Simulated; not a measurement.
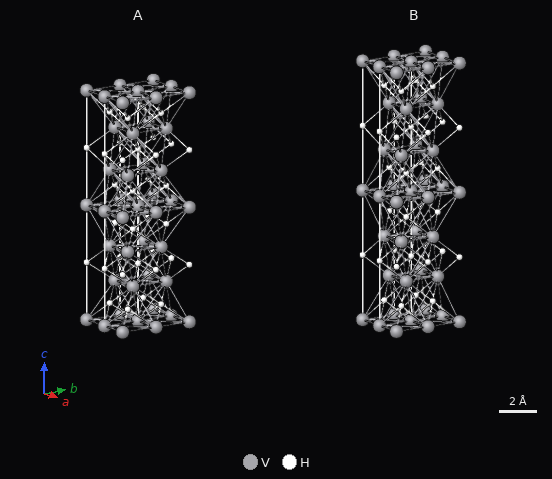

Two geometries of a crystal of VH (a generated structure, set up in P6_3/mmc), drawn at one scale. One is the start of a relaxation, the other its converged end. A ball-and-stick model of the cell of the calculation, repeated 2 × 2 × 1 with one cell outlined, seen slightly off an axis.

Level of theory: DFT PBE, scalar-relativistic, plane waves, PAW. (plane-wave cutoff 420 eV; k-point mesh 15 × 15 × 3; occupations gaussian; smearing width 0.1 eV; no spin polarisation; cell and atoms relaxed; force threshold 0.01 eV/Å; at most 45 steps)

### Which of the two is the end point?

Structure B is the relaxed one. Case: stacking ABCACB. The largest moves relative to the cell, 0.022 Å, are those of H atoms. Largest moves by element: H 0.022 Å, V 0.003 Å. The volume changes by +0.2 %, with a = b 2.882 → 2.717 Å (−5.7 %), c 12.779 → 14.418 Å (+12.8 %). Among the contacts that change: V–V 2.703 → 2.872 Å, V–V 2.882 → 2.717 Å, H–V 1.976 → 1.990 Å, H–V 1.976 → 1.964 Å. Bond angles that change, for instance: V–H–V 93.7° → 86.1°, V–H–V 86.3° → 93.2°, V–H–V 93.7° → 87.0°. The space group stays P6_3/mmc (No. 194). The energy falls by 22.8 meV per atom in 12 accepted moves (14 points after the start). The largest force component goes from 0.3 to 0.0003 eV/Å. Pressure: 0.86 GPa at the start and 0.00 GPa at the end. The SCF was repeated twice at an unchanged geometry on a basis and grid sized afresh for the cell, which shifted the energy by 2.1 meV per atom at most.

Time and hardware: the PBE cell relaxation behind this (12 atoms in its input) took 2.1 min of wall time on 2 threads of Intel Xeon Platinum 8488C (Sapphire Rapids), with a peak memory of 0.57 GiB. The command was `dft run input.yaml --threads 2 --pin off --max-ram 4096MiB --backend cpu --events-out ev --progress --plain --runs-dir out`. The host was shared, so the time is rough. The program was a development build.
